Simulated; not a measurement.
System: AlGa₃N₄.

```
Al Ga N
1.0
     4.16957    0.00000    0.00000
     0.00000    4.16957    0.00000
     0.00000    0.00000    4.16957
Al Ga N
1 3 4
Direct
  0.00000 0.00000 0.00000
  0.00000 0.50000 0.50000
  0.50000 0.00000 0.50000
  0.50000 0.50000 0.00000
  0.50000 0.00000 0.00000
  0.00000 0.50000 0.00000
  0.00000 0.00000 0.50000
  0.50000 0.50000 0.50000
```

Space group Pm-3m; a structure from a database of computed crystals, not necessarily the ambient phase; started from the SrCa3O4-221 prototype, which need not be the ambient phase.

Level of theory: DFT, r2SCAN+rVV10, plane waves, PAW.

> What can the converged valence pseudo-density and electron localisation function tell about the bonding?

Al–N (2.08 Å): the density is about 0.48 e/Å³ at the midpoint; the ELF peaks at about 0.85 between the atoms.
Ga–N (2.08 Å): ρ at the midpoint is about 0.57 e/Å³; the ELF peaks at about 0.80 in the valence shell of N, 0.7 Å from its nucleus, and is about 0.35 at the midpoint.

> Metal or insulator at this level of theory?

It is gapped, with a Kohn–Sham gap of 1.5 eV on the k-point mesh, an upper bound to the gap of this method.

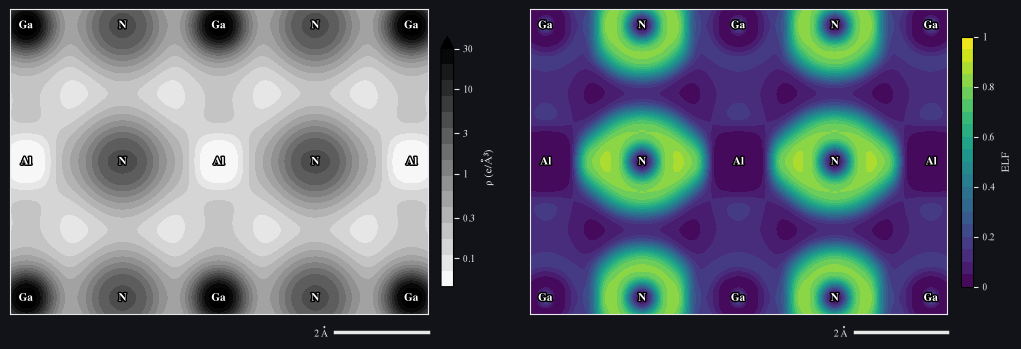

Computed valence pseudo-density and electron localisation function on the (101) plane of the conventional cell, in this order. 

The r2SCAN+rVV10 single point behind this (8 atoms in its input) needed 5.6 s (wall time) on 4 threads of Arm Neoverse V2, with a peak memory of 0.59 GiB. Command: `dft run input.yaml --threads 4 --pin off --max-ram 4608MiB --backend cpu --events-out ev --progress --plain --runs-dir out`. The host was shared, so the time is rough. The program was a development build.
